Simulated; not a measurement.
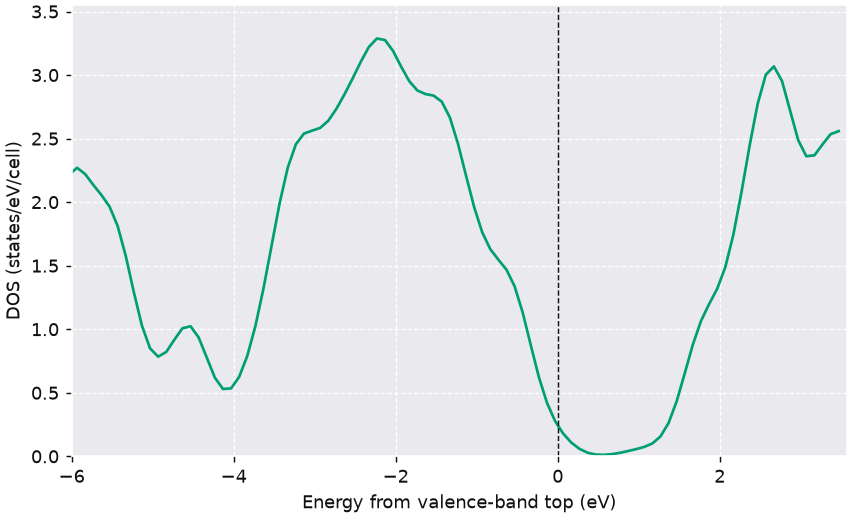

Density of states. Energies are counted from the top of the valence band. The DOS curve is built from the levels of the k mesh with Gaussians 0.55 eV wide, which also blur the band edges; ripples of that width can come from the mesh.

Calculation on InGaP₂ (ordered alloy on zincblende lattice), space group P-4m2 (No. 115), 4 atoms in the cell, relaxed with r2SCAN; a = 4.004 Å, c = 5.713 Å (tetragonal axes).

Computed with an electronic-structure code: PBE, built-in PAW set, no spin polarisation, no spin-orbit coupling, 6×6×4 k mesh, 420 eV cutoff, Fermi-Dirac smearing of 0.02 eV.

### Metal or insulator, going by the density of states?

There is a gap; over the k points computed it is 0.92 eV (direct to within 0.02 eV).

Spin-orbit coupling is left out, which matters for In. LDA, GGA and most meta-GGA functionals understate gaps. The cell was built by a generator and needn't be a form met in nature.

The PBE band structure behind this (4 atoms in its input) needed 8 s (wall time) on 2 threads of Arm Neoverse V1. The command was `dft run input.yaml --threads 2 --pin off --max-ram 2211MiB --backend cpu --events-out ev --progress --plain --runs-dir out`. The host was shared, and the program was a development build.
